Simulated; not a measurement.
Consider CaO.

```
Ca O
1.0
     2.93424    0.00000    0.00000
     0.00000    2.93424    0.00000
     0.00000    0.00000    2.93424
Ca O
1 1
Cartesian
  0.0000 0.0000 0.0000
  1.4671 1.4671 1.4671
```

Space group Pm-3m; a structure generated by program, which may or may not match a known phase.

Computed with an electronic-structure code, DFT PBE, scalar-relativistic, plane waves, PAW.

Q: What will maps of the valence pseudo-density and electron localisation function show?

A: Ca–O (2.54 Å): ρ at the midpoint is about 0.2 e/Å³; the ELF is about 0.10 at the midpoint: an ionic contact with no shared pair.

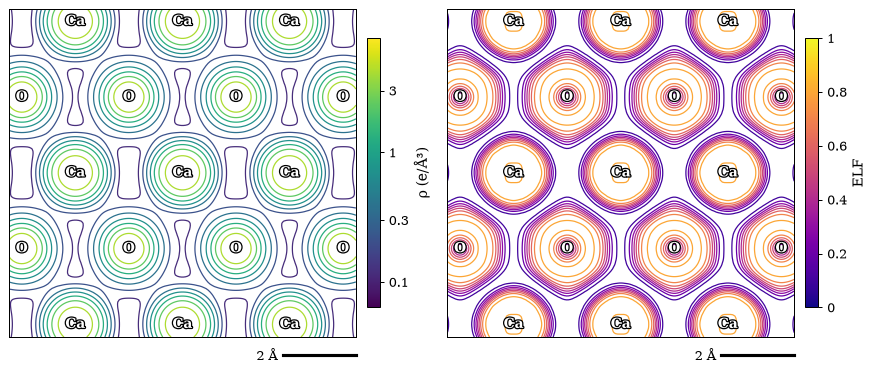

Computed valence pseudo-density and electron localisation function on the (011) plane of the conventional cell, in this order. 

Core electrons are frozen (PAW), and the valence fields are smoothed inside the atomic spheres.

The PBE cell relaxation behind this (2 atoms in its input) took 4.5 s of wall time on one thread of AMD EPYC (Zen 3), with a peak memory of 0.3 GiB. The host was shared, and the program was a development build.
